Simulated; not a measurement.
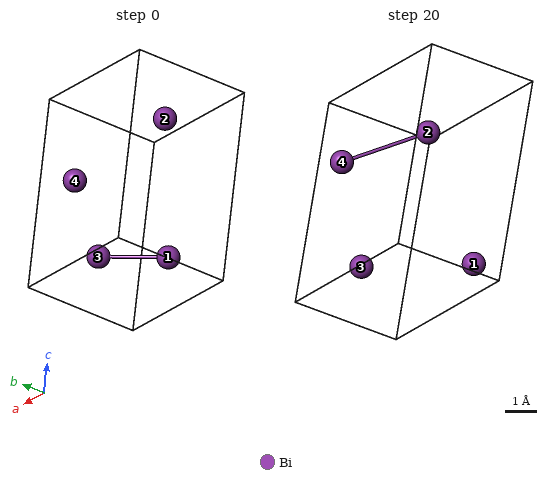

The structure of solid Bi (built on the random type) (coarse preliminary run) before (left) and after (right) a relaxation, at one scale.

The picture is a ball-and-stick view of the cell of the calculation, reduced to other axes, seen from a free direction. Lengths and directions refer to the drawn axes.

Case: random cell without symmetry.

All numbers below come from DFT PBE, scalar-relativistic, plane waves, PAW. Settings: plane-wave cutoff 420 eV; k-point mesh 4 × 4 × 4; occupations gaussian; smearing width 0.1 eV; no spin polarisation; cell and atoms relaxed; force threshold 0.04 eV/Å; at most 70 steps.

### Describe what moved and what it gained.

After 17 accepted moves (20 points after the start) the energy has fallen by 3317 meV per atom. Largest force component: 29 eV/Å at the start, 0.023 eV/Å at the end. The pressure goes from 35.14 to 0.02 GPa. The line search rejected the trial steps at points 12, 18 of the run, counted from 0. The SCF was repeated once at an unchanged geometry on a basis and grid sized afresh for the cell, which shifted the energy by 0.3 meV per atom at most. The largest move relative to the cell is that of Bi1, 1.09 Å roughly along [−2 −3 0]. The volume changes by −11.1 %, with a 4.892 → 4.922 Å (+0.6 %), b 5.300 → 4.576 Å (−13.7 %), c 6.463 → 6.787 Å (+5.0 %), α 91.0° → 89.9°, β 100.3° → 110.8°, γ 102.4° → 90.1°. Some distances before and after: Bi1–Bi2 2.071 → 3.730 Å, Bi1–Bi3 2.332 → 3.724 Å, Bi1–Bi3 (another image) 4.161 → 3.091 Å, Bi2–Bi4 3.852 → 3.090 Å. New near contacts form: Bi1–Bi3 (another periodic image) (4.16 → 3.09 Å), Bi2–Bi4 (3.85 → 3.09 Å), Bi2–Bi4 (4.16 → 3.09 Å). Near contacts open: Bi1–Bi2 (2.07 → 3.73 Å), Bi1–Bi3 (2.33 → 3.72 Å). The space group, which depends on the tolerance, stays P1 (No. 1).

Time and hardware: the PBE cell relaxation behind this (4 atoms in its input) took 85 s on 4 threads (processor not recorded). The program was a development build.
